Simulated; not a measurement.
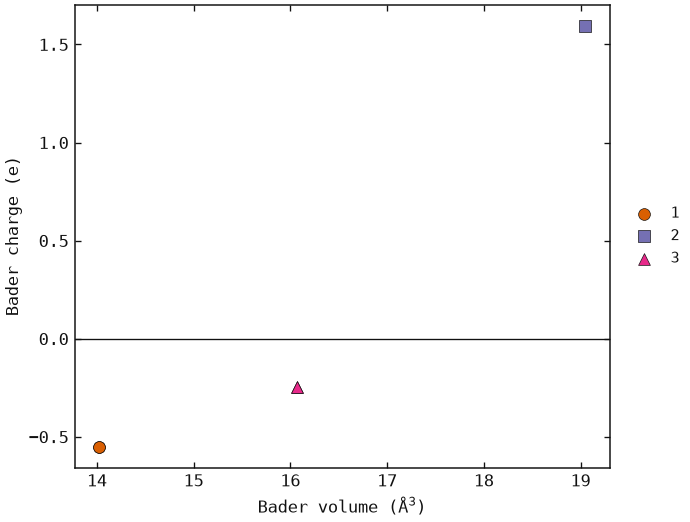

Bader charges of the atoms (positive: electrons lost), against the volumes of their basins.

Calculation on CeSi₂Ni₂, space group I4/mmm (No. 139), 5 atoms in the cell.

Method: DFT with r2SCAN, PAW plane waves, Ueff = 2.06 eV on Ce f; Ueff = 2.45 eV on Ni d, no spin polarisation, 6×6×6 k mesh, 500 eV cutoff, Fermi-Dirac smearing of 0.014 eV.

**Which number is which element?**

1 is Ni; 2 is Ce; 3 is Si. The Bader charges are Ce +1.60 e, Si −0.25 e and Ni −0.55 e.

This magnetic state lies 115 meV an atom above the lowest one found. The structure was built from a prototype or by substitution, so it need not be a known phase. The cell is at −5 GPa in this functional.

Time and hardware: the run behind this (5 atoms in its input) took 74 s (wall time) on one thread of Arm Neoverse V1, with a peak memory of 0.67 GiB. The host was shared with other jobs. The program was a development build.
